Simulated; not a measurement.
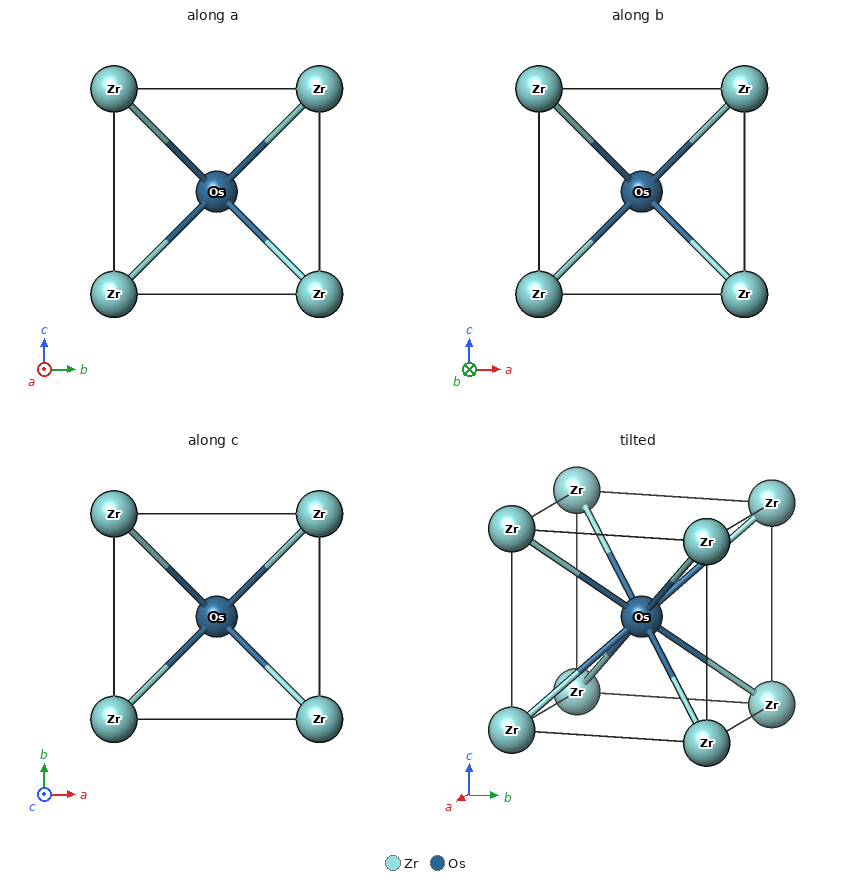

Structure drawing (ball-and-stick), viewed along the a axis, along the b axis, along the c axis and slightly off an axis. One conventional unit cell is framed, with atoms on its boundary repeated.

Lattice parameters: a = 3.228 Å, b = 3.228 Å, c = 3.228 Å, α = 90.00°, β = 90.00°, γ = 90.00°.

Q: Record the structure as a table of Wyckoff sites.

A: Space group Pm-3m (No. 221).
```tsv
atom	site	x	y	z
Zr	1a	0.0000	0.0000	0.0000
Os	1b	0.5000	0.5000	0.5000
```

Its origin is a structure type known for this compound. The cell was then strained or its atoms displaced on purpose. It went into a calculation with the program.

At this level of theory the run's own cell isn't at rest (compressed, at 4 GPa), so its distances can differ from those at equilibrium, the more so the softer the solid.

Time and hardware: the PBEsol single point behind this (2 atoms in its input) took 0.38 s of wall time on 4 threads of AMD EPYC 9R45 (Zen 5), with a peak memory of 0.41 GiB. The host was shared, so the time is rough. The program was a development build.
